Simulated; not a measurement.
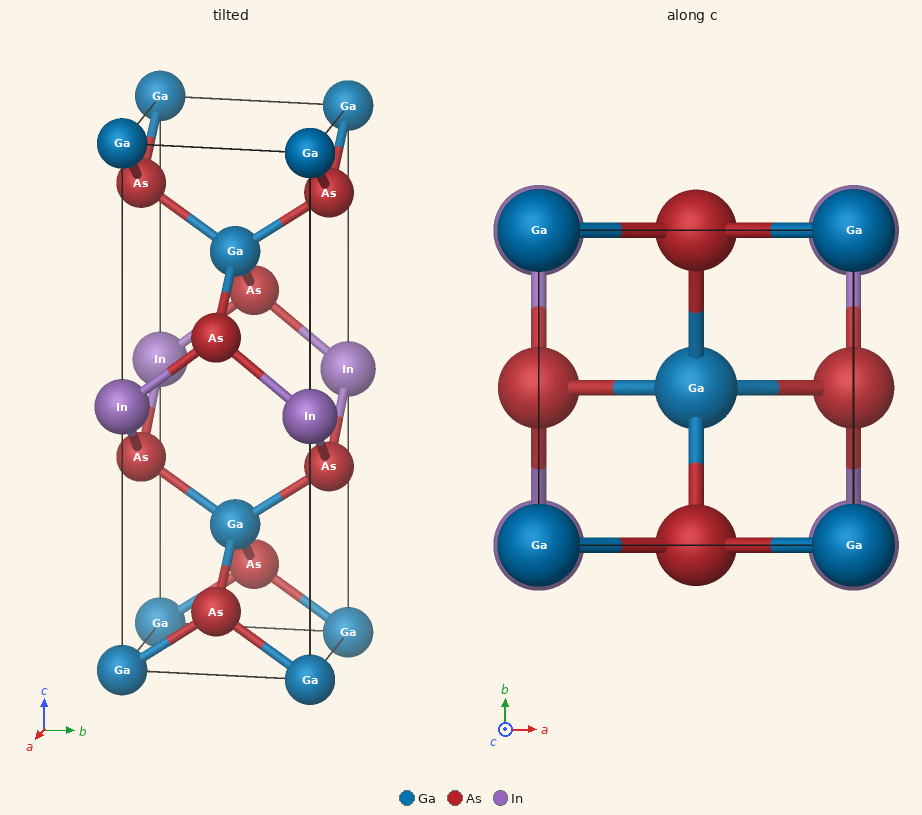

We look at a ball-and-stick model of the crystal slightly off an axis and along the c axis. Lines trace the edges of the conventional unit cell.

InGa3As4, space group P-4m2 (No. 115), a = 4.08 Å, b = 4.08 Å, c = 11.59 Å, α = 90.00°, β = 90.00°, γ = 90.00°.

All computed values are from difference of finished runs, DFT, r2SCAN, plane waves, PAW. Settings: plane-wave cutoff 500 eV.

### What is the band gap, if any?

A semiconductor at this level, with a gap of 0.58 eV.

The structure was taken from a structure type filled with these elements by a generator (whether the compound takes this form wasn't checked). Earlier steps of the study, as a rule a relaxation of our own, may have changed the cell and positions, so they can lie some per cent off the listed ones. A calculation with the program used it as input.
